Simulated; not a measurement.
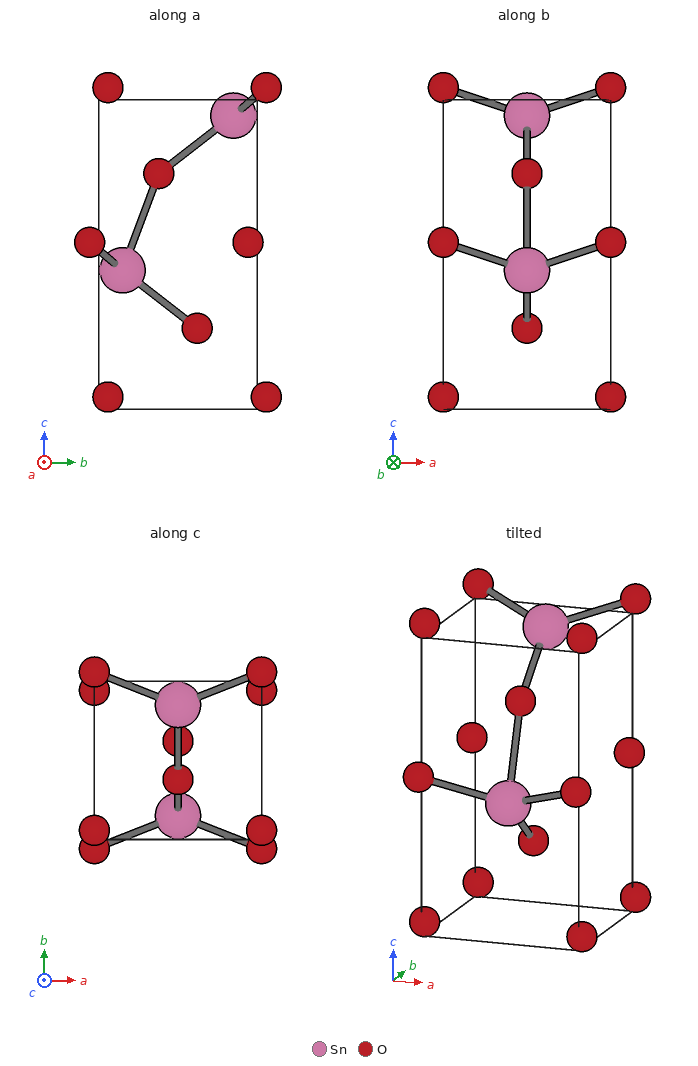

We look at a ball-and-stick model of the crystal along the a axis, along the b axis, along the c axis and slightly off an axis. Atoms at the boundary of the conventional unit cell (the box) are drawn once for each face, edge or corner they touch.

Lattice parameters: a = 3.5372 Å, b = 3.3499 Å, c = 6.5436 Å, α = 90.000°, β = 90.000°, γ = 90.000°.

Give the structure in the form of a CIF with its space group and independent sites, with free fractional coordinates to two decimals.

```cif
data_structure
_symmetry_space_group_name_H-M 'P m c 21'
_symmetry_Int_Tables_number 26
_cell_length_a 3.5372
_cell_length_b 3.3499
_cell_length_c 6.5436
_cell_angle_alpha 90.000
_cell_angle_beta 90.000
_cell_angle_gamma 90.000
_cell_volume 77.54
loop_
_atom_site_label
_atom_site_type_symbol
_atom_site_symmetry_multiplicity
_atom_site_Wyckoff_symbol
_atom_site_fract_x
_atom_site_fract_y
_atom_site_fract_z
_atom_site_occupancy
Sn1 Sn 2 b 0.50 0.15 0.45 1
O1 O 2 a 0.00 0.06 0.04 1
O2 O 2 b 0.50 0.38 0.76 1
```

The structure was taken from a structure type filled with these elements by a generator (whether the compound takes this form wasn't checked). Relaxation method: DFT PBE+D3(BJ), scalar-relativistic, plane waves, PAW.

Run time: the PBE+D3(BJ) cell relaxation behind this (6 atoms in its input) needed 2.3 min (wall time) on one thread of Arm Neoverse V1, with a peak memory of 0.56 GiB. Command: `dft run input.yaml --threads 1 --pin off --max-ram 2560MiB --backend cpu --events-out ev --progress --plain --runs-dir out`. The host was shared, and the program was a development build.
